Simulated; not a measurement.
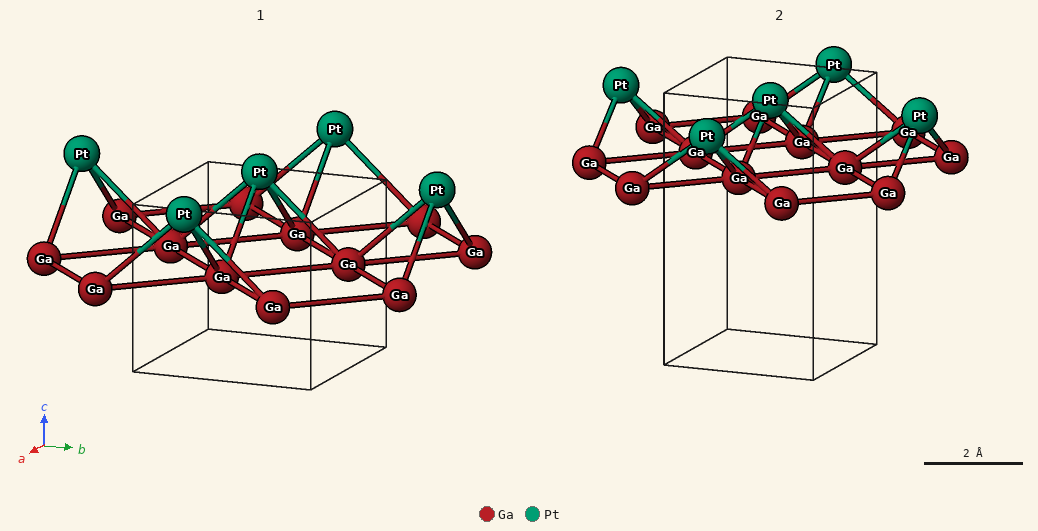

Two geometries of a crystal of Ga2Pt (a generated structure, set up in P4mm) (coarse preliminary run), drawn at one scale. One is the start of a relaxation, the other its converged end. The picture is a ball-and-stick view of the cell of the calculation, seen slightly off an axis.

Method: DFT PBE, scalar-relativistic, plane waves, PAW. Set-up: plane-wave cutoff 420 eV; k-point mesh 6 × 6 × 4; occupations gaussian; smearing width 0.1 eV; no spin polarisation; cell and atoms relaxed; force threshold 0.04 eV/Å; at most 70 steps.

Q: Which geometry has the lower energy?

A: Structure 1 is the relaxed one. The atom that moves furthest relative to the cell is the Pt atom (0.66 Å along +c). Largest moves by element: Pt 0.66 Å, Ga 0.33 Å. The volume changes by −12.9 %, with a = b 3.315 → 3.944 Å (+19.0 %), c 5.726 → 3.523 Å (−38.5 %). Near-neighbour distances that change, for instance: Ga–Pt 4.771 → 2.644 Å, Ga–Pt 2.077 → 2.644 Å, Ga–Ga 2.344 → 2.789 Å. Among the angles between lasting bonds that change: Pt–Ga–Pt 105.8° → 96.5°, Ga–Pt–Ga 105.8° → 96.5°, Ga–Pt–Ga 68.7° → 63.7°. The space group (tolerance 0.01 Å) goes from P4mm (No. 99) to P4/mmm (No. 123). The energy falls by 2697 meV per atom in 16 accepted moves (18 points after the start). Largest force component: 19 eV/Å at the start, under 0.0001 eV/Å at the end. The pressure goes from 72.52 to −0.08 GPa. At 2 points the geometry stayed and the basis and grid were re-selected for the new cell (energy shift of 16.9 meV per atom at most each time).

A run of the PBE cell relaxation behind this (3 atoms in its input) took 99 s of wall time on one thread of Intel Xeon Platinum 8375C (Ice Lake), with a peak memory of 0.46 GiB. Command: `dft run input.yaml --threads 1 --pin off --max-ram 2560MiB --backend cpu --events-out ev --progress --plain --runs-dir out`. The host was shared, and the program was a development build.
